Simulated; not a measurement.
# Calculations on Ti$_{36}$O$_{71}$H

## 1. Relaxation

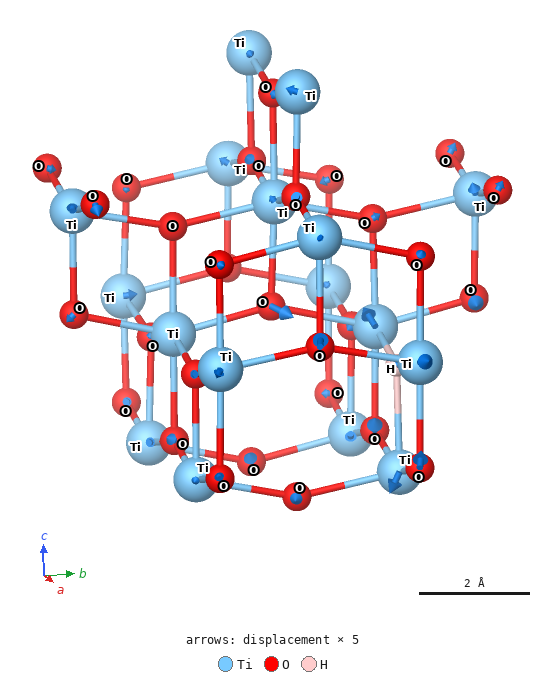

A relaxation of a defect cell of composition Ti₃₆O₇₁H (cell charge +1). The starting structure is drawn; blue arrows show the displacements, magnified 5 times.

The picture is a ball-and-stick view of the atoms within 5.0 Å of the atom that moves most (axes of the cell of the calculation), seen slightly off an axis.

All numbers below come from DFT, PBEsol, PAW, plane waves. Settings: plane-wave cutoff 420 eV; k-point mesh 1 × 1 × 1; mesh shifted by (0.25, 0.25, 0.25); no spin polarisation; atoms relaxed in a fixed cell; force threshold 0.03 eV/Å; at most 80 steps.

Q: What did the optimiser do to the structure, and how much energy did it gain?

A: After 7 geometry steps the energy has fallen by 1.726 eV per cell of the calculation. Largest force component: 3.1 eV/Å at the start, 0.013 eV/Å at the end. The largest moves, 0.11 Å, are those of Ti and O atoms. By element the largest moves are O 0.11 Å, Ti 0.11 Å, H 0.02 Å. The lattice vectors keep their values. Some distances before and after: Ti–Ti 3.020 → 3.180 Å, O–Ti 1.896 → 2.012 Å, H–Ti 1.907 → 2.013 Å, O–Ti 2.009 → 1.912 Å. Among the angles between lasting bonds that change: Ti–O–Ti 102.1° → 111.5°, O–Ti–H 94.7° → 87.2°, Ti–O–Ti 154.9° → 148.4°.

Limits of the set-up: the cell is charged, on a uniform background, and energies carry no finite-size correction.

## 2. Relaxation

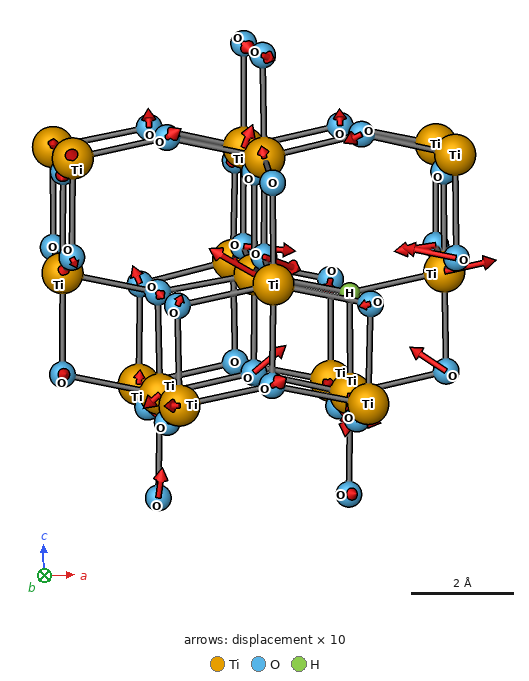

A relaxation of a defect cell of composition Ti36O71H. The starting structure is drawn; red arrows show the displacements, 10 times their true length.

Style: ball-and-stick. Shown: the atoms within 5.0 Å of the atom that moves most (axes of the cell of the calculation), from a free direction.

Method: DFT, PBEsol, PAW, plane waves. (plane-wave cutoff 420 eV; k-point mesh 1 × 1 × 1; mesh shifted by (0.25, 0.25, 0.25); collinear spin; atoms relaxed in a fixed cell; force threshold 0.03 eV/Å; at most 80 steps)

Q: Describe the change and its energy.

A: Over 7 geometry steps the energy falls by 1.578 eV per cell of the calculation. Largest force component: 2.6 eV/Å at the start, 0.015 eV/Å at the end. The largest moves, 0.11 Å, are those of Ti and O atoms. Largest moves by element: Ti 0.11 Å, O 0.11 Å, H 0.02 Å. The lattice vectors keep their values. Some distances before and after: Ti–Ti 3.020 → 3.179 Å, O–Ti 1.896 → 2.011 Å, H–Ti 1.907 → 2.012 Å, O–Ti 2.009 → 1.908 Å. Among the angles between lasting bonds that change: Ti–O–Ti 102.1° → 111.4°, O–Ti–O 154.4° → 145.6°, O–Ti–H 94.7° → 87.4°.

## 3. Defect

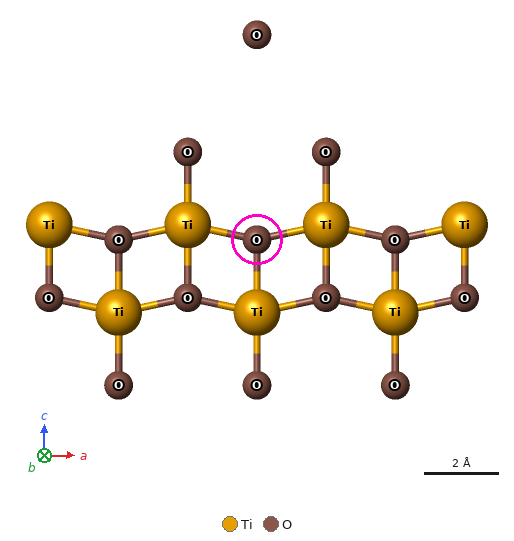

Perfect TiO₂. Style: ball-and-stick. Shown: the atoms within 6.0 Å of one point, in a slice 3.4 Å thick across the line of sight, along the b axis.

Level of theory: DFT, PBEsol, PAW, plane waves. (plane-wave cutoff 420 eV; k-point mesh 1 × 1 × 1; mesh shifted by (0.25, 0.25, 0.25); no spin polarisation) Fermi-Dirac smearing of 0.01 eV. A uniform background neutralises the charged cell. The axes drawn are those of the host's conventional cell.

An oxygen atom is replaced by hydrogen at the ringed place, in charge state +1. The supercell has 108 sites, and the atoms are relaxed at the host's cell.

Q: How do the neighbours respond?

A: In the host the O atom has 3 Ti at 1.93 to 1.98 Å; the H atom ends with 3 Ti at 2.01 to 2.08 Å, 2 O at 2.37 Å. Of the host's atoms, an oxygen atom moves furthest from its site, by 0.09 Å.

The relaxed defect, seen from the same direction:

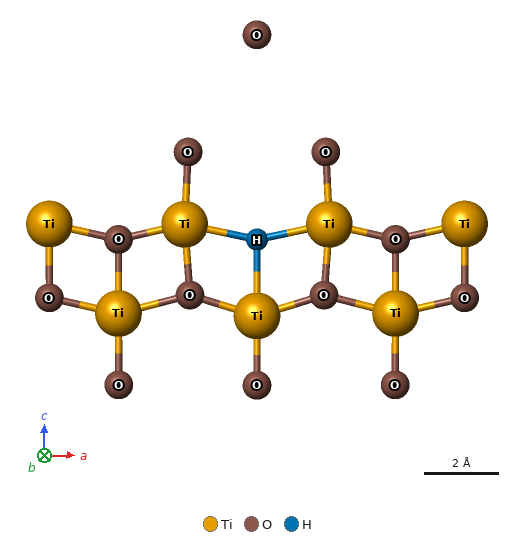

Limits of the set-up: the cell is charged, on a uniform background, and energies carry no finite-size correction.

## 4. Defect

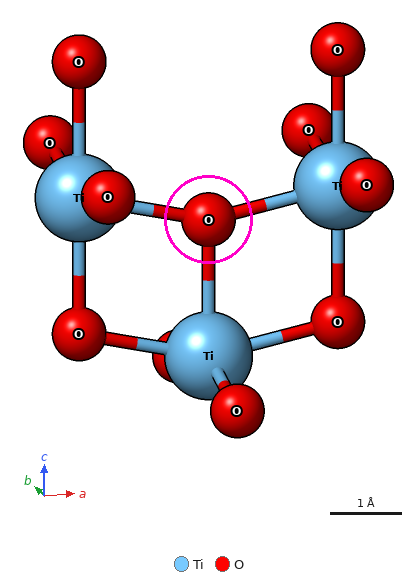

Perfect TiO2. Style: ball-and-stick. Shown: the atoms within 3.3 Å of one point, slightly off an axis.

Level of theory: DFT, HSE06, PAW, plane waves. (plane-wave cutoff 420 eV; k-point mesh 1 × 1 × 1; mesh shifted by (0.25, 0.25, 0.25); no spin polarisation) Fermi-Dirac smearing of 0.01 eV. A uniform background neutralises the charged cell. The axes drawn are those of the host's conventional cell.

An oxygen atom is replaced by hydrogen at the ringed place, in charge state +1. The supercell has 108 sites, and the atoms are relaxed at the host's cell.

How do the neighbours respond?

Answer. In the host the O atom has 3 Ti at 1.93 to 1.98 Å; the H atom ends with 3 Ti at 2.02 to 2.08 Å, 2 O at 2.37 Å. Of the host's atoms, an oxygen atom moves furthest from its site, by 0.10 Å.

The relaxed defect, seen from the same direction:

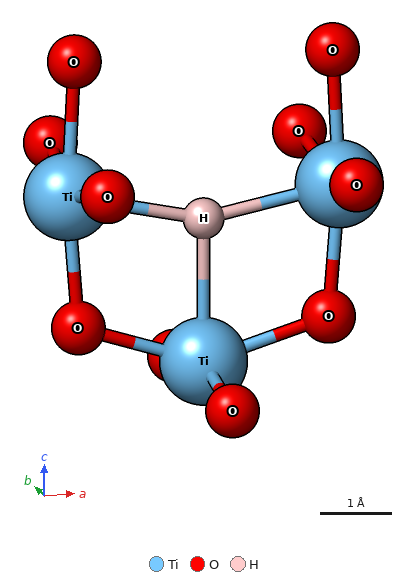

Limits of the set-up: the cell is charged, on a uniform background, and energies carry no finite-size correction.

Wall-clock times with 108 atoms in the input: PBEsol relaxation (2 runs), 13 to 21 s each; HSE06 relaxation, 1.8 min. They ran on one NVIDIA GB300 GPU, with 8 threads of Arm Neoverse V2. Launch command: `dft run in.yaml --threads 8 --pin off --max-ram 118750MiB --runs-dir r --events-out ev --progress --plain --backend cuda --devices 0,`. This isn't a like-for-like benchmark. The machines were shared, so the times are rough. The program was a development build.
